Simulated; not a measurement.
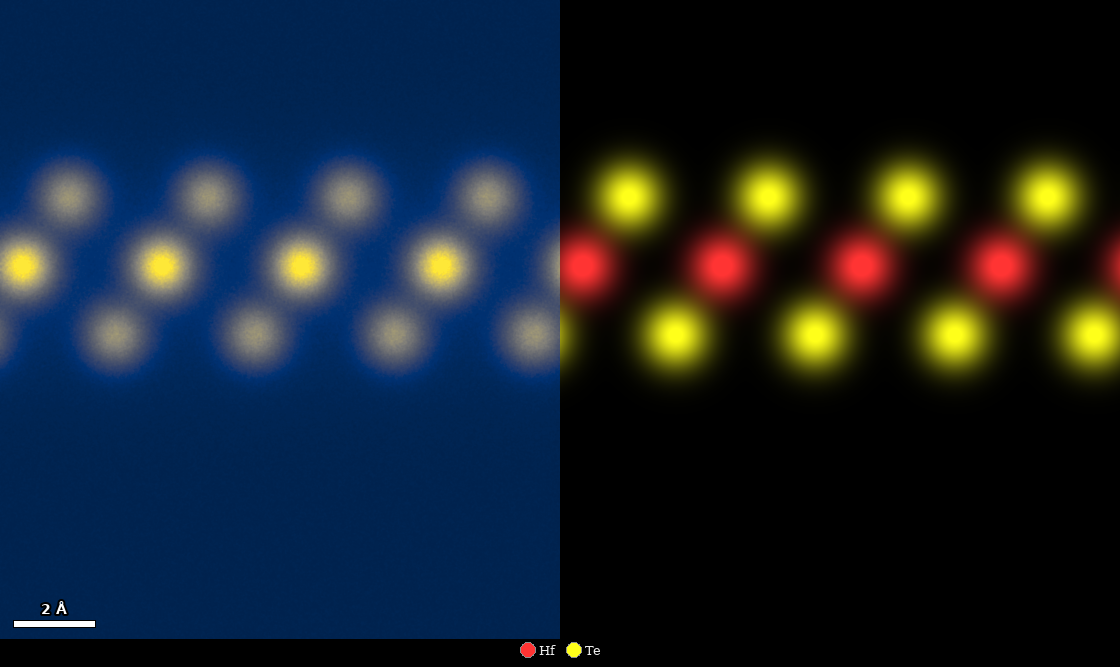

Cross-section of a slab, seen along a direction in its plane, the normal pointing up. Simulated incoherent Z contrast: every atom adds Z^1.7 spread by a probe of 1.20 Å full width; channelling and multiple scattering are left out. The probe carries 25 % of its weight in a tail 2.5 times as wide. Shot noise was added. Model: the input geometry of a calculation. The right panel is a simulated map of the elements in the same area (atoms counted along the beam, one colour per element).

How many atomic planes does the slab have, and what do they hold from top to bottom?

Answer. 3 planes (atoms within 0.35 Å in height count as one plane):

```tsv
plane	content	depth below the top plane (Å)
1	Te	0.0
2	Hf	1.7
3	Te	3.4
```

How thick is it, and how does it end on either side?

Answer. The outermost planes are 3.4 Å apart. The upper face ends in Te and the lower in Te, so the sequence of planes is the same from both sides.

The model is a slab of composition HfTe2.

Timing: a run of the PBE single point behind this (3 atoms in its input) took 5.6 s on 4 threads of Arm Neoverse N1, with a peak memory of 0.79 GiB. The host was shared, and the program was a development build.
